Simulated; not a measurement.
## Band-structure calculation, with input and output: KTaO3

The run: band-structure calculation of KTaO3 (P4/mmm, 5 atoms in the cell). Method and program: DFT, PBE, plane waves, PAW, no spin polarisation.

The structure was built on a prototype by a generator; it need not be a known phase. The geometry comes from this level: r2SCAN (a point of a series of strains). It belongs to a series of runs on one base structure; here: uniaxial_z strain +4.0%. Figures and captions count atoms from 1; the log counts them from 0 in places.

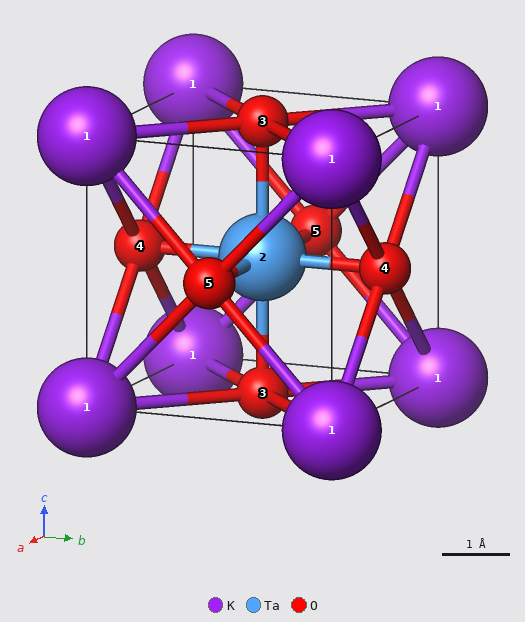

Fig. 1: The input geometry (ball-and-stick view of the cell of the calculation, seen slightly off an axis; atoms are numbered from 1 in the order of the input). An atom can appear more than once, as a periodic image.

**Key numbers**

```csv
quantity,value
outcome,converged
space group (tolerance 0.01 Å),P4/mmm (123)
electrons treated,40
free energy,−13178.1564 eV
Fermi energy,9.315 eV
gap on the k-point mesh,2.08 eV
pressure,−1.95 GPa
largest force (length of the vector),under 0.001 eV/Å
hardware,"2 threads of AMD EPYC (Zen 3), 396 GiB of memory available, shared host"
wall time,2.1 s (CPU time 3.8 s)
peak memory,0.51 GiB
```

**Notes**

Spin–orbit coupling is left out, which matters for Ta.

**Input file**
```yaml
crystal:
  lattice:
    - [3.990131103, 0.0, 0.0]
    - [0.0, 3.990131103, 0.0]
    - [0.0, 0.0, 4.1497363471]
  atoms:
    - { symbol: K, position: [0.0, 0.0, 0.0] }
    - { symbol: Ta, position: [0.5, 0.5, 0.5] }
    - { symbol: O, position: [0.5, 0.5, 0.0] }
    - { symbol: O, position: [0.5, 0.0, 0.5] }
    - { symbol: O, position: [0.0, 0.5, 0.5] }
kpoints:
  mp_grid: { grid: [6, 6, 6] }
  band_path:
    path: [[0.0, 0.0, 0.0], [0.0, 0.5, 0.0], [0.5, 0.5, 0.0], [0.5, 0.5, 0.5]]
    npoints: 1
hamiltonian:
  xc: pbe
scf:
  occupations: { method: fermi_dirac, width: 0.02 }
  n_extra_bands: 5
output:
  forces: true
  stress: true
  eigenvalues: true
  write_density: true
  write_potential: true
  elf: true
  volumetric_format: npy
```

Launch command:
```bash
dft run input.yaml --threads 2 --pin off --max-ram 28569MiB --backend cpu --events-out ev --progress --plain --runs-dir out
```

**Output**
```
scf.n_extra_bands = 5 over 20 filled bands (N_el = 40.0): the run solves 25 bands
Engine: dft, x86_64-unknown-linux-gnu
Pseudopotentials: kind: paw
Pseudopotential: K, paw, valence charge 9, recommended cutoff 420 eV (normal), K.paw
Pseudopotential: Ta, paw, valence charge 13, recommended cutoff 420 eV (normal), Ta.paw
Pseudopotential: O, paw, valence charge 6, recommended cutoff 420 eV (normal), O.paw
Functional definition: PBE
  parameter kappa = 0.804
  parameter beta = 0.06672455060314922
  exchange = pbe_x(kappa = kappa, mu = beta*pi^2/3)
  correlation = pbe_c(beta = beta)
Crystal: 5 atoms, lattice volume = 66.069 Å³
Basis set: ecut = 420 eV, 1301 PW (Γ), exchange–correlation on 54×54×60 points (8 copies of the dense FFT grid, shifted against one another)
Bands: 25, of which v1, the nominal top of the filled ones, is band 20 counted from 1 (19 counted from 0)
Symmetry: 16 space group operations
Space group: P4/mmm (ITA 123), of the structure as read, at distance tolerance 4.0e-5 Å
k-points: 40 of 216
Non-local potential: K, projectors of the file, l = 0: 3, l = 1: 2, l = 2: 2
Non-local potential: Ta, projectors of the file, l = 0: 3, l = 1: 2, l = 2: 2, l = 3: 1
Non-local potential: O, projectors of the file, l = 0: 2, l = 1: 2, l = 2: 1
PAW form: soft (Blöchl's): semilocal exchange-correlation on the pseudo side does not see the compensation charge
PAW one-centre angular grid: K, 110 points (default); XC on 64 Gauss nodes
PAW one-centre angular grid: Ta, 590 points (default); XC on 64 Gauss nodes
PAW one-centre angular grid: O, 110 points (default); XC on 64 Gauss nodes
Initial density: superposition of atomic densities (neutral atoms: chi_scale 0, normalization atom), corrected by the library's trained network
Initial wavefunctions: pseudopotential atomic-orbital guess
Functional: x = pbe(κ = 0.804, μ = 0.2195149727645171), c = pbe(β = 0.06672455060314922)
SCF iter   1: F=—  HF=-13178.154979 eV  |F-HF|=—  |Δ(HF+E_count)|=         —  Δρ=1.09e-3  dr2=3.52e-4  ethr=1.77e-3  ⟨swp⟩=6.5  Hψ=4991  notcnv=0
preconditioner: auto → Resta (q_TF=auto, 2.509 Å⁻¹)  ε∞=4.8  [insulator: Δε(μ)=2.078 eV  Ē_g=12.891 eV  σ=0.020 eV  W_gap=1.00  n_scr=18 (ndim 8)  ℏωp=25.0 eV  f_vac=0.016  D(μ)=0.00/eV (n_scr^D=0)  ε∞_Penn≈4.8]
SCF iter   2: F=—  HF=-13178.155426 eV  |F-HF|=—  |Δ(HF+E_count)|=   4.47e-4  Δρ=5.57e-4  dr2=1.01e-4  ethr=8.81e-7  ⟨swp⟩=2.0  Hψ=2195  notcnv=0  defer=15
SCF iter   3: F=—  HF=-13178.155553 eV  |F-HF|=—  |Δ(HF+E_count)|=   1.27e-4  Δρ=2.82e-4  dr2=2.93e-5  ethr=2.51e-7  ⟨swp⟩=2.0  Hψ=1345  notcnv=0  defer=15
SCF iter   4: F=—  HF=-13178.156407 eV  |F-HF|=—  |Δ(HF+E_count)|=   8.54e-4  Δρ=5.36e-5  dr2=1.34e-6  ethr=7.34e-8  ⟨swp⟩=2.0  Hψ=1712  notcnv=0  defer=15
SCF iter   5: F=—  HF=-13178.156408 eV  |F-HF|=—  |Δ(HF+E_count)|=   1.01e-6  Δρ=1.93e-5  dr2=2.47e-7  ethr=3.35e-9  ⟨swp⟩=2.4  Hψ=1558  notcnv=0  defer=15
SCF iter   6: F=-13178.156408 eV  HF=-13178.156408 eV  |F-HF|=3.43e-8  |Δ(HF+E_count)|=   2.17e-8  Δρ=1.04e-5  dr2=5.47e-8  ethr=2.50e-10  ⟨swp⟩=11.8  Hψ=6630  notcnv=0
SCF 1 converged in 6 iterations: F = -13178.156408 eV  dr2 = 5.47e-8
  greatest PAW one-centre occupation: 0.999 electrons in one spin orbital (limit 2), on the Ta atom at site 1 (counted from 0), in its partial waves of l = 0
```

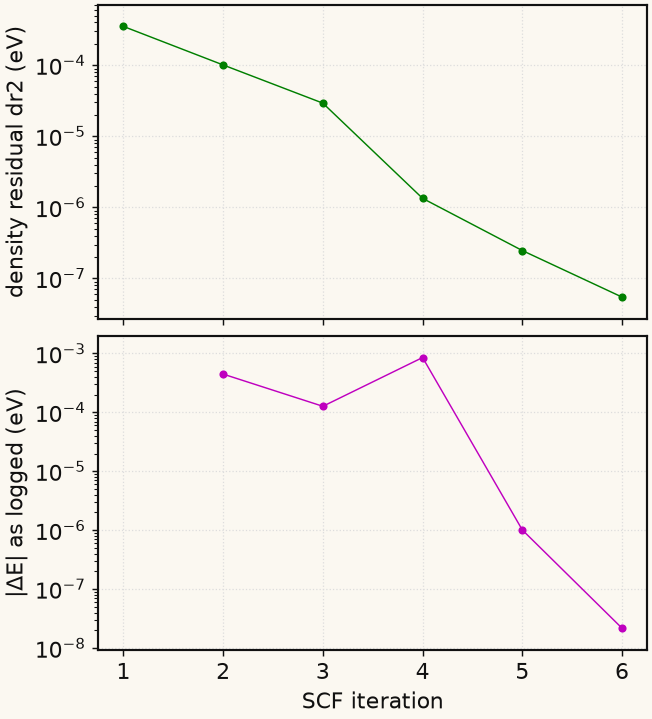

Fig. 2: Convergence of the self-consistent field: density residual dr2 and size of the energy change against the SCF iteration. The residual falls at every step.

```
NSCF: frozen V_eff on 4 k-points
SCF converged after 6 iterations
Free energy (F): -13178.156408 eV
Harris-Foulkes:  -13178.156408 eV  (|F-HF|=3.43e-8)
Internal energy: -13178.156408 eV  (E = F + TS)
E sigma→0 (E₀):  -13178.156408 eV
Fermi energy:    9.315224 eV
--- Per-component energies (eV) ---
  E_band       = -273.975474
  E_kinetic    = 1142.130970
  E_local      = -2274.906225  (includes V_loc(G=0)·N_el)
  E_nonlocal   = 169.823263
  E_hartree    = 794.399798
  E_xc         = -575.004425
  E_vxc        = -651.380700  (∫ρ·V_xc dr)
  E_paw        = -9652.297108  (= ΣΔE_a)
  E_vpaw       = -248.448495  (= ΣTr[D̂ρ^β])
  E_aug_tail   = 0.007490  (compensation charges beyond the density's cutoff)
  E_ewald      = -2782.310171
  E_smearing   = -0.000000  (= −TS)
  E_closure    = -0.000000  (closes the sum)
  Σ components = -13178.156408   (vs F -13178.156408, Δ=0.00e0)
--- Forces (eV/Å), atoms counted from 1 ---
  atom   1  K     -0.00000000    -0.00000000    -0.00000000
  atom   2  Ta     0.00000000    -0.00000000    -0.00000000
  atom   3  O      0.00000000    -0.00000000    -0.00000000
  atom   4  O      0.00000000    -0.00000000    -0.00000000
  atom   5  O      0.00000000    -0.00000000     0.00000000
  max |Σ_I F_I| component: 8.03e-29 eV/Å
--- Stress (GPa, compression-positive) ---
        2.018429       0.000000       0.000000
        0.000000       2.018429       0.000000
        0.000000       0.000000      -9.901006
  P = ⅓ Tr σ = -1.9547 GPa (-19.547 kbar)
--- Band table (eV; the first three rows and the last of 40) ---
  k-point 0: bands = ["-59.4879", "-25.9727", "-25.9727", "-25.9247", "-19.0970", "-9.2316", "-8.6573", "-8.2021", "-2.6738", "-2.6164", "-2.6164", "5.7165", "5.8536", "5.8536", "7.0998", "7.2920", "7.2920", "7.6009", "7.6736", "7.6736", "10.3516", "10.3516", "10.3991", "14.0365", "14.8090"]
  k-point 1: bands = ["-59.4879", "-25.9723", "-25.9723", "-25.9376", "-19.0924", "-9.2213", "-8.6536", "-8.0535", "-2.6393", "-2.6099", "-2.6099", "5.2231", "5.8464", "5.8464", "6.9226", "7.0090", "7.0437", "7.0437", "7.4726", "7.4726", "10.4263", "11.0209", "11.0209", "14.9131", "15.0601"]
  k-point 2: bands = ["-59.4878", "-25.9713", "-25.9713", "-25.9633", "-19.0832", "-9.2221", "-8.6461", "-7.7033", "-2.5970", "-2.5970", "-2.5698", "4.0128", "5.8539", "5.8539", "6.2687", "6.4833", "6.4833", "6.8369", "7.3773", "7.3773", "10.4820", "12.1656", "12.1656", "14.9273", "15.9321"]
  k-point 39: bands = ["-59.4870", "-26.0530", "-26.0530", "-25.9678", "-19.0495", "-7.7256", "-7.7256", "-7.4773", "-2.8597", "-2.8597", "-2.8443", "2.6842", "2.7810", "3.4308", "4.1955", "4.5867", "4.5867", "8.1956", "8.2681", "8.2681", "14.3017", "14.3017", "14.6108", "16.9481", "16.9481"]
```

**File bands.tsv**
```
# k_distance	band_0	band_1	band_2	band_3	band_4	band_5	band_6	band_7	band_8	band_9	band_10	band_11	band_12	band_13	band_14	band_15	band_16	band_17	band_18	band_19	band_20	band_21	band_22	band_23	band_24
# fermi_ev = 9.315224
# lock_threshold_ev = 1e-6
# [0, 0, 0] at k_distance = 0.000000
# [0, 0.5, 0] at k_distance = 0.787341
# [0.5, 0.5, 0] at k_distance = 1.574681
# [0.5, 0.5, 0.5] at k_distance = 2.331740
# levels_relative_to = fermi_ev
# free_energy_ev = -13178.156408
# largest_residual_norms_ev = 6.363e-4 1.224e-4 1.439e-4 1.317e-4 9.246e-4 9.413e-4 9.709e-4 8.952e-4 2.701e-4 3.100e-4 2.814e-4 1.386e-3 1.056e-3 1.443e-3 1.211e-3 1.483e-3 1.401e-3 1.583e-3 1.407e-3 1.494e-3 1.200e-3 1.517e-3 6.727e-4 1.187e-3 1.646e-3
0.000000	-68.803150	-35.287971	-35.287971	-35.239885	-28.412221	-18.546820	-17.972503	-17.517321	-11.989025	-11.931608	-11.931608	-3.598745	-3.461647	-3.461647	-2.215386	-2.023269	-2.023269	-1.714343	-1.641616	-1.641616	1.036326	1.036326	1.083862	4.721257	5.493813
0.787341	-68.802782	-35.374862	-35.284418	-35.236264	-28.388234	-18.362738	-17.559857	-17.063112	-11.951364	-11.892558	-11.821334	-6.578300	-3.731142	-3.690328	-3.460822	-3.233523	-3.099342	-2.410120	-1.921572	-1.816192	1.191767	3.867442	3.868955	5.038017	6.935815
1.574681	-68.802425	-35.370438	-35.370438	-35.232716	-28.374501	-17.618267	-17.100630	-17.100630	-11.976783	-11.976783	-11.889769	-6.626475	-6.543185	-5.644088	-3.979480	-3.979480	-2.716045	-2.181631	-2.181631	-1.145789	3.905344	3.905344	5.197460	5.523277	9.039883
2.331740	-68.802232	-35.368183	-35.368183	-35.283068	-28.364746	-17.040791	-17.040791	-16.792549	-12.174884	-12.174884	-12.159523	-6.630994	-6.534185	-5.884453	-5.119751	-4.728500	-4.728500	-1.119636	-1.047115	-1.047115	4.986489	4.986489	5.295597	7.632910	7.632910
```

**File rho_z.tsv**
```
# z_ang	rho[e/angstrom^3]
# format = dft-planar-average/11
# lattice	3.990131103	0.000000000	0.000000000
# lattice	0.000000000	3.990131103	0.000000000
# lattice	0.000000000	0.000000000	4.149736347
# sites	5
# site	19	0.000000000	0.000000000	0.000000000
# site	73	1.995065551	1.995065551	2.074868174
# site	8	1.995065551	1.995065551	0.000000000
# site	8	1.995065551	0.000000000	2.074868174
# site	8	0.000000000	1.995065551	2.074868174
0.000000	8.801021e-1
0.138325	8.365778e-1
0.276649	7.170271e-1
0.414974	5.540967e-1
0.553298	3.941459e-1
0.691623	2.712982e-1
0.829947	1.949772e-1
0.968272	1.631016e-1
1.106596	1.745601e-1
1.244921	2.404944e-1
1.383245	3.778801e-1
1.521570	5.955373e-1
1.659895	8.779281e-1
1.798219	1.161812e0
1.936544	1.364168e0
2.074868	1.435639e0
2.213193	1.364168e0
2.351517	1.161812e0
2.489842	8.779281e-1
2.628166	5.955373e-1
2.766491	3.778801e-1
2.904815	2.404944e-1
3.043140	1.745601e-1
3.181465	1.631016e-1
3.319789	1.949772e-1
3.458114	2.712982e-1
3.596438	3.941459e-1
3.734763	5.540967e-1
3.873087	7.170271e-1
4.011412	8.365778e-1
```

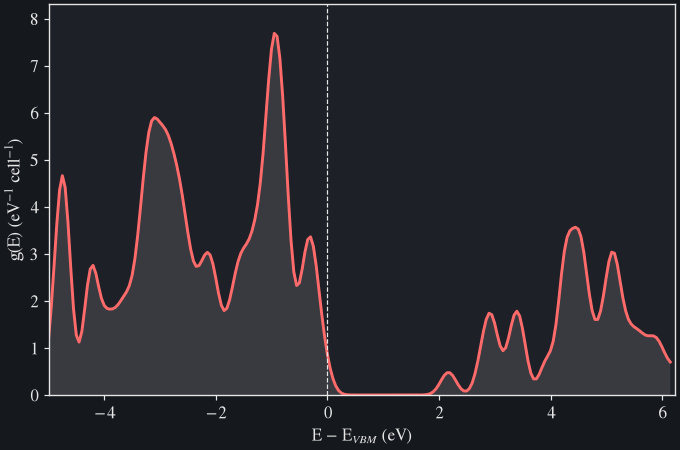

Fig. 3: Density of states (the curve is built from the levels of the k mesh with Gaussians 0.3 eV wide, which also blur the band edges), with energies from the valence-band top. There is a gap of 2.08 eV on the k-point mesh. Small ripples come from the finite k-point mesh.

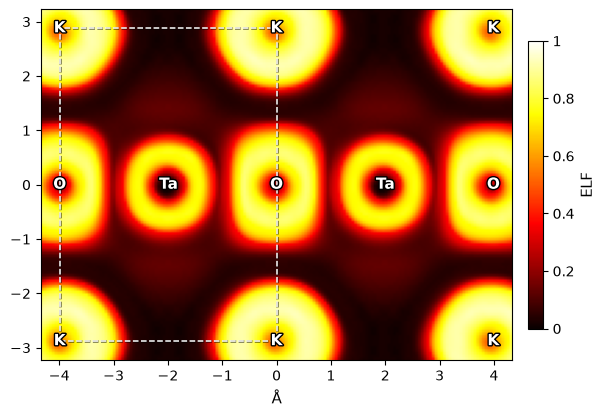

Fig. 4: ELF on the (101) plane of the conventional cell. Ta–O (2.00 Å): the ELF peaks at about 0.85 in the valence shell of O, 0.6 Å from its nucleus, and drops to about 0.20 between the two atoms. K–O (2.88 Å): the ELF is about 0.05 at the midpoint, as expected for two separate closed shells. The strong features right at K and Ta lie inside the PAW spheres (semicore, d or f shells) and say nothing about bonding. The fields are those of the smooth PAW valence density.

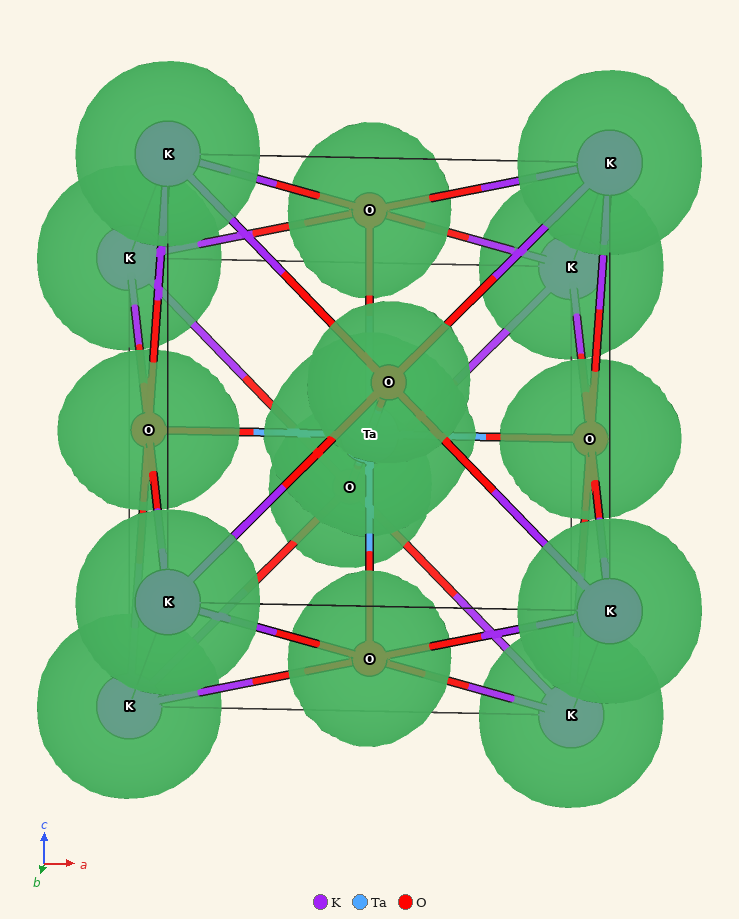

Fig. 5: Isosurface of the valence pseudo-density at 1 e/Å³ (green), seen at an oblique angle. Sticks mark near contacts. The outline is the cell set on symmetry axes. At this value the density breaks into separate islands; it holds about 65 % of the electrons treated as valence (semicore included). It is pinched off along the Ta–O (2.00 Å), K–O (2.82 Å), Ta–O (2.07 Å) and K–O (2.88 Å) contacts. On the grid the lowest density along these lines, outside the cores, is 0.83 e/Å³ (Ta–O, 2.00 Å), 0.1 e/Å³ (K–O, 2.82 Å), 0.69 e/Å³ (Ta–O, 2.07 Å) and 0.09 e/Å³ (K–O, 2.88 Å).
